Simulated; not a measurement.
System Ga₂O₃ (space group R-3c, No. 167); source of the atomic positions: the end point of a relaxation with the program, DFT, PBEsol, plane waves, PAW; the starting structure was generated, so it need not be a known form of this composition.

```cif
data_structure
_symmetry_space_group_name_H-M 'P 1'
_symmetry_Int_Tables_number 1
_cell_length_a 5.0003
_cell_length_b 5.0003
_cell_length_c 13.4487
_cell_angle_alpha 90.000
_cell_angle_beta 90.000
_cell_angle_gamma 120.000
_cell_volume 291.21
loop_
_atom_site_label
_atom_site_type_symbol
_atom_site_fract_x
_atom_site_fract_y
_atom_site_fract_z
_atom_site_occupancy
Ga1 Ga 0.00000 0.00000 0.85569 1
Ga2 Ga 0.66667 0.33333 0.68902 1
Ga3 Ga 0.33333 0.66667 0.81098 1
Ga4 Ga 0.66667 0.33333 0.97765 1
O1 O 0.69721 0.00000 0.75000 1
O2 O 0.30279 0.30279 0.75000 1
O3 O 0.63613 0.66667 0.91667 1
O4 O 0.33333 0.96946 0.91667 1
O5 O 0.03054 0.36387 0.91667 1
O6 O 0.00000 0.69721 0.75000 1
Ga5 Ga 0.66667 0.33333 0.18902 1
Ga6 Ga 0.33333 0.66667 0.02235 1
Ga7 Ga 0.00000 0.00000 0.14431 1
Ga8 Ga 0.33333 0.66667 0.31098 1
O7 O 0.36387 0.33333 0.08333 1
O8 O 0.96946 0.63613 0.08333 1
O9 O 0.30279 0.00000 0.25000 1
O10 O 0.00000 0.30279 0.25000 1
O11 O 0.69721 0.69721 0.25000 1
O12 O 0.66667 0.03054 0.08333 1
Ga9 Ga 0.33333 0.66667 0.52235 1
Ga10 Ga 0.00000 0.00000 0.35569 1
Ga11 Ga 0.66667 0.33333 0.47765 1
Ga12 Ga 0.00000 0.00000 0.64431 1
O13 O 0.03054 0.66667 0.41667 1
O14 O 0.63613 0.96946 0.41667 1
O15 O 0.96946 0.33333 0.58333 1
O16 O 0.66667 0.63613 0.58333 1
O17 O 0.36387 0.03054 0.58333 1
O18 O 0.33333 0.36387 0.41667 1
```

Describe how the polyhedra about Ga are linked (bonds: Ga–O below 2.3 Å).

Ga: GaO6 octahedron, sharing corners with nine neighbours, edges with three neighbours and a face with one neighbour.

They form a three-dimensional framework of corner-, edge- and face-sharing octahedra.

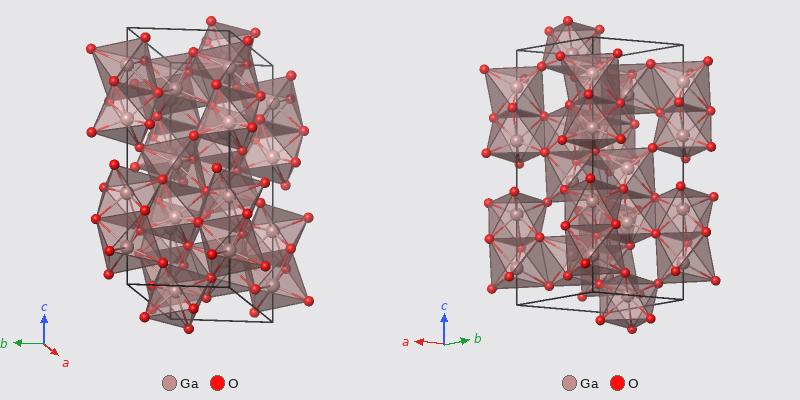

Polyhedra are drawn about Ga (bonds: Ga–O below 2.3 Å); other atoms are plain spheres. Two views of the same piece.

Timing: the PBEsol relaxation behind this (20 atoms in its input) took 3.4 min on one NVIDIA H100 GPU, with 2 threads of AMD EPYC 7R13 (Zen 3). The host was shared, and the program was a development build.
